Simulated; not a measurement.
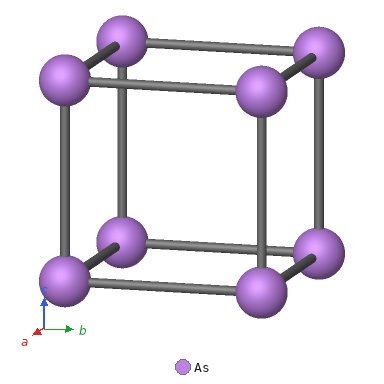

System: As, space group Pm-3m (No. 221). The picture shows the conventional cell.

The given structure:
```cif
data_structure
_symmetry_space_group_name_H-M 'P 1'
_symmetry_Int_Tables_number 1
_cell_length_a 2.7480
_cell_length_b 2.7480
_cell_length_c 2.7480
_cell_angle_alpha 90.000
_cell_angle_beta 90.000
_cell_angle_gamma 90.000
_cell_volume 20.75
loop_
_atom_site_label
_atom_site_type_symbol
_atom_site_fract_x
_atom_site_fract_y
_atom_site_fract_z
_atom_site_occupancy
As1 As 0.00000 0.00000 0.00000 1
```

Input of one of the runs behind the figure:
```
crystal:
  lattice:
    - [2.7108907633, 0.0, 0.0]
    - [0.0, 2.7108907633, 0.0]
    - [0.0, 0.0, 2.7108907633]
  atoms:
    - { symbol: As, position: [0.0, 0.0, 0.0] }
hamiltonian:
  xc: revpbe
  pseudopotentials:
    kind: paw
    paw:
      As: "pseudopotentials/As.paw"
basis:
  ecutwfc: 420
  fft_grid_basis: typed
kpoints:
  mp_grid: { grid: [13, 13, 13], shift: [0, 0, 0] }
magnetization:
  spin_polarized: false
scf:
  occupations: { method: fermi_dirac, width: 0.1 }
  lower_state_search: "off"
output:
  stress: true
  write_density: true
  write_potential: true
  elf: true
  volumetric_format: npy
```

Computed with an electronic-structure code: plane-wave DFT, scalar-relativistic PAW made under PBE with cores redone for the functional, no dispersion; the given relaxed cell is scaled uniformly, energy at zero smearing counts from the unscaled cell, pressure at the given Fermi-Dirac smearing is positive in compression. Level: revPBE, no spin polarisation.

- wave cutoff: 420 eV
- smearing width: 0.1 eV
- k mesh: 13×13×13

V(given) is 20.75 Å³/atom.

Describe the result: the energy change per atom and pressure against V/V(given). The V/V(given) takes the values 0.88, 0.92, 0.96, 1.00, 1.04, 1.08, 1.12.

A third-order Birch–Murnaghan fit gives V0 = 20.64 Å³/atom, B0 = 76.6 GPa and B′ = 4.6. The energy change per atom is 82.24 meV at V/V(given) 0.88 and 62.67 meV at 1.12; the lowest computed point is at V/V(given) 1.00 (0.00 meV), and no other minimum shows. The pressure falls from 12.45 GPa at V/V(given) 0.88 to −6.86 GPa at 1.12, and changes sign near 1.00.

```
V/V(given)  energy change per atom (meV)  pressure (GPa)
      0.88                         82.24           12.45
      0.92                         31.95            7.20
      0.96                          6.20            3.00
      1.00                          0.00           -0.34
      1.04                          9.31           -3.01
      1.08                         31.01           -5.14
      1.12                         62.67           -6.86
```

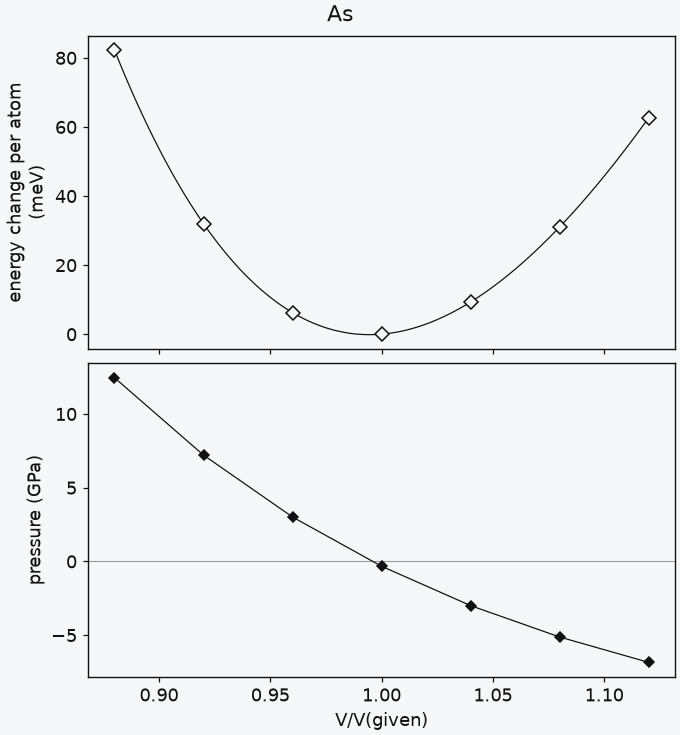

Cost: 7 timed runs behind this (revPBE equation of state) took 0.42 to 0.59 s of wall time each (median 0.54 s), on 2 threads (processor not recorded). The program was a development build.
